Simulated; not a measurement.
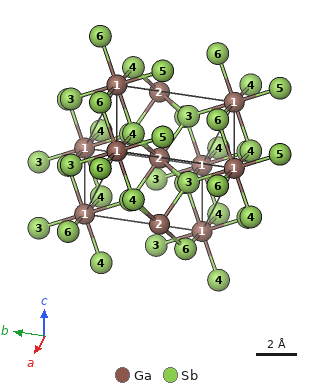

This is the input geometry for a relaxation of crystalline GaSb₂ (built on the rutile_136 type) (coarse preliminary run). The picture is a ball-and-stick view of the cell of the calculation, seen from a free direction.

Case: rutile type (P4_2/mnm, No. 136).

Level of theory: DFT PBE, scalar-relativistic, plane waves, PAW.

Input
```yaml
crystal:
  lattice:
    - [6.231428276, 0.0, 0.0]
    - [0.0, 6.231428276, 0.0]
    - [0.0, 0.0, 4.0136691922]
  atoms:
    - { symbol: Ga, position: [0.0, 0.0, 0.0] }
    - { symbol: Ga, position: [0.5, 0.5, 0.5] }
    - { symbol: Sb, position: [0.306, 0.306, 0.0] }
    - { symbol: Sb, position: [0.194, 0.806, 0.5] }
    - { symbol: Sb, position: [0.694, 0.694, 0.0] }
    - { symbol: Sb, position: [0.806, 0.194, 0.5] }
basis:
  ecutwfc: 420
kpoints:
  mp_grid: { grid: [4, 4, 4] }
hamiltonian:
  xc: pbe
scf:
  occupations: { method: gaussian, width: 0.1 }
  lower_state_search: "off"
output:
  forces: true
  stress: true
  eigenvalues: true
relax:
  adjacent_minimum: "off"
  f_tol: 0.04
  max_steps: 70
  cell: { stress_tol: 0.4 }
```

Launched with:
```bash
dft run input.yaml --threads 1 --pin off --max-ram 2560MiB --backend cpu --events-out ev --progress --plain --runs-dir out
```

**What does the optimiser find from here?**

The largest moves relative to the cell, 0.017 Å, are those of Sb3, Sb4, Sb5 and Sb6. Sb3 goes along [−1 −1 0]. Ga stays in place. Cell: a = b 6.231 → 6.522 Å (+4.7 %), c 4.014 → 4.171 Å (+3.9 %). Volume +13.8 %. Some distances before and after: Ga1–Sb4 2.636 → 2.759 Å, Ga1–Sb3 2.697 → 2.805 Å. The space group stays P4_2/mnm (No. 136). The energy falls by 79.7 meV per atom in 2 accepted moves (3 points after the start). The largest force component goes from 0.24 to 0.023 eV/Å. The pressure goes from 8.04 to −0.10 GPa. At 1 point the geometry stayed and the basis and grid were re-selected for the new cell (energy shift of 0.7 meV per atom at most each time). The run took 23 s on 1 thread of Intel(R) Xeon(R) 6975P-C (Granite Rapids), with other jobs on the host, peak memory 0.54 GiB.

Final geometry:

```xyz
6
Lattice="6.5220 0.0000 0.0000 0.0000 6.5220 0.0000 0.0000 0.0000 4.1706" Properties=species:S:1:pos:R:3 pbc="T T T"
Ga    6.5220    6.5220    0.0000
Ga    3.2610    3.2610    2.0853
Sb    1.9836    1.9836    0.0000
Sb    1.2774    5.2446    2.0853
Sb    4.5384    4.5384    0.0000
Sb    5.2446    1.2774    2.0853
```

After the run, drawn alike:

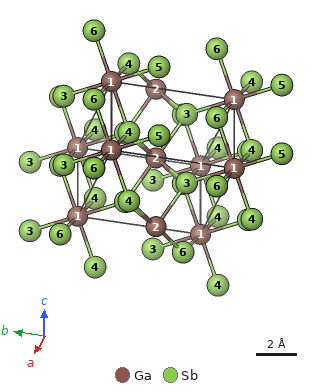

Limits of the set-up: the k-point mesh may be coarse for a cell with partly filled bands.
